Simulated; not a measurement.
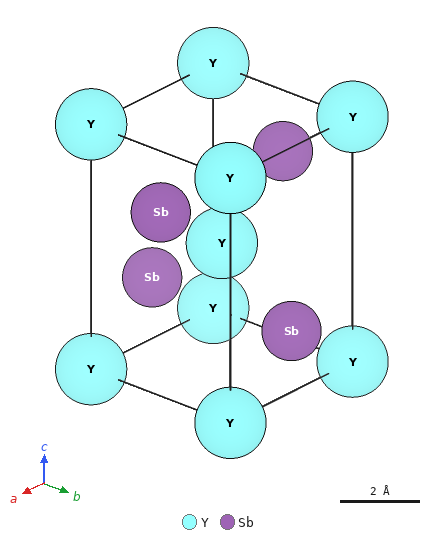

Crystal structure, spheres-only style, seen from a general direction. The lines enclose the conventional unit cell; boundary atoms appear with their images.

YSb, space group I-4m2 (No. 119), a = 4.71 Å, b = 4.71 Å, c = 6.94 Å, α = 90.00°, β = 90.00°, γ = 90.00°.

Computational set-up: DFT, HSE06, plane waves, PAW, a 420 eV plane-wave basis, k-points about 0.40 Å⁻¹ apart, no spin polarisation.

> Predict the gap.

A semiconductor at this level, with a gap of 1.84 eV, direct.

> State the hydrostatic pressure.

The computed pressure is 3.6 GPa (compressed: it would expand).

Origin of the cell: a structure type filled with these elements by a generator (whether the compound takes this form wasn't checked). The cell was then strained or its atoms displaced on purpose. It went into a calculation with the program.

The HSE06 single point behind this (2 atoms in its input) needed 40 s on 4 threads of Arm Neoverse N1, with a peak memory of 1.1 GiB. The host was shared, and the program was a development build.
